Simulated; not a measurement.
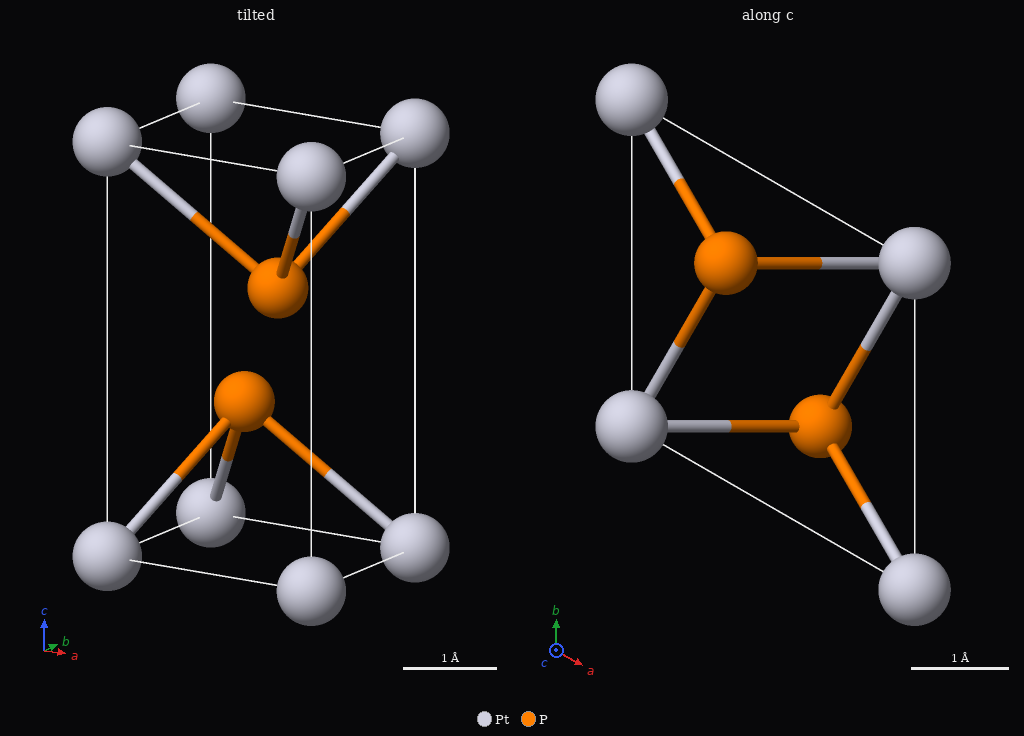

The crystal in a ball-and-stick representation, seen slightly off an axis and along the c axis. Lines trace the edges of the conventional unit cell.

P₂Pt, space group P-3m1 (No. 164), a = 3.401 Å, b = 3.401 Å, c = 4.552 Å, α = 90.00°, β = 90.00°, γ = 120.00°. Origin of the cell: a structure type filled with these elements by a generator (whether the compound takes this form wasn't checked). Earlier steps of the study, as a rule a relaxation of our own, may have changed the cell and positions, so they can lie some per cent off the listed ones. A calculation with the program used it as input.

This one geometry was computed with an electronic-structure code (DFT, plane waves, PAW) at five levels of theory: r2SCAN, PBE, LDA, PBE with spin-orbit coupling and PBEsol.

### Which level gives the highest pressure at this volume, and what does that say about its equilibrium volume?

Highest: PBE (0.0 GPa) and PBE with spin-orbit coupling (-0.2 GPa), which points to the largest equilibrium volume. Lowest, with the smallest volume: LDA (-8.1 GPa). Levels within 0.5 GPa of each other can't be told apart.

### How does the band gap change with the level of theory?

All levels give a metal.

### Collect the results in a table.

| level | cutoff (eV) | k-mesh of the run's cell | gap (eV) | pressure (GPa) |
| --- | --- | --- | --- | --- |
| r2SCAN | 500 | 12×12×8 | metal | -2.4 |
| PBE | 420 | 12×12×8 | metal | 0.0 |
| LDA | 420 | 12×12×8 | metal | -8.1 |
| PBE with spin-orbit coupling | 420 | 12×12×8 | metal | -0.2 |
| PBEsol | 420 | 12×12×8 | metal | -5.6 |

Gaps are taken on the k-mesh, the band path or extra points of each run.

Wall-clock times with 3 atoms in the input: LDA single point, 2.9 s; PBEsol single point, 3.1 s; r2SCAN single point, 10 s; PBE single point, 22 s; PBE single point with spin-orbit coupling, 26 s. They ran on 2 threads of Arm Neoverse V2. Launch command: `dft run input.yaml --threads 2 --pin off --max-ram 2662MiB --backend cpu --events-out ev --progress --plain --runs-dir out`. Each time covers all that its run computed. The hosts were shared, and the program was a development build.
